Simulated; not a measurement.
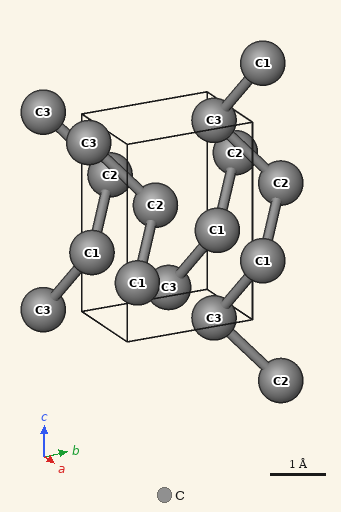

Starting structure of a crystal of C (built on the trigonal selenium_152 type) (coarse preliminary run). A ball-and-stick model of the cell of the calculation, seen slightly off an axis.

Case: trigonal selenium type (P3_121, No. 152).

All numbers below come from DFT PBE, scalar-relativistic, plane waves, PAW.

Input file:
```yaml
crystal:
  lattice:
    - [3.23879907, 0.0, 0.0]
    - [-1.6193995351, 2.8048822724, 0.0]
    - [0.0, 0.0, 3.6745259633]
  atoms:
    - { symbol: C, position: [0.2254, 0.0, 0.3333333333] }
    - { symbol: C, position: [0.0, 0.2254, 0.6666666667] }
    - { symbol: C, position: [0.7746, 0.7746, 0.0] }
basis:
  ecutwfc: 420
kpoints:
  mp_grid: { grid: [6, 6, 6] }
hamiltonian:
  xc: pbe
scf:
  occupations: { method: gaussian, width: 0.1 }
  lower_state_search: "off"
output:
  forces: true
  stress: true
  eigenvalues: true
relax:
  adjacent_minimum: "off"
  f_tol: 0.04
  max_steps: 70
  cell: { stress_tol: 0.4 }
```

What does the optimiser find from here?

Answer. The largest moves relative to the cell, 0.92 Å, are those of C1, C2 and C3. C1 goes along −a. The volume changes by +67.3 %, with a = b 3.239 → 4.096 Å (+26.5 %), c 3.675 → 3.844 Å (+4.6 %). Near-neighbour distances that change, for instance: C1–C2 1.760 → 1.281 Å. Among the angles between lasting bonds that change: C2–C1–C3 103.1° → 180.0°. The space group (tolerance 0.01 Å) goes from P3_121 (No. 152) to P6/mmm (No. 191). After 15 accepted moves (19 points after the start) the energy has fallen by 7.670 eV per cell of the calculation. The largest force component goes from 3.7 to 0.00027 eV/Å. The pressure goes from −44.08 to 0.16 GPa. The line search rejected the trial step at point 9 of the run, counted from 0. At 3 points the geometry stayed and the basis and grid were re-selected for the new cell (energy shift of 83.9 meV per cell of the calculation at most each time). The run took about 40 core-seconds on a shared host.

Final geometry:

```xyz
3
Lattice="4.0958 0.0000 0.0000 -2.0479 3.5471 0.0000 0.0000 0.0000 3.8443" Properties=species:S:1:pos:R:3 pbc="T T T"
C     4.0958    0.0000    1.2814
C    -2.0479    3.5470    2.5629
C     0.0000    0.0000    3.8443
```

After the run, drawn alike:

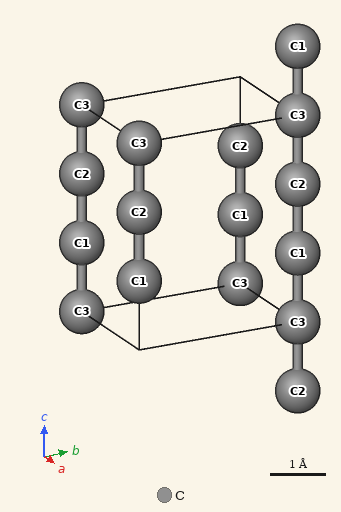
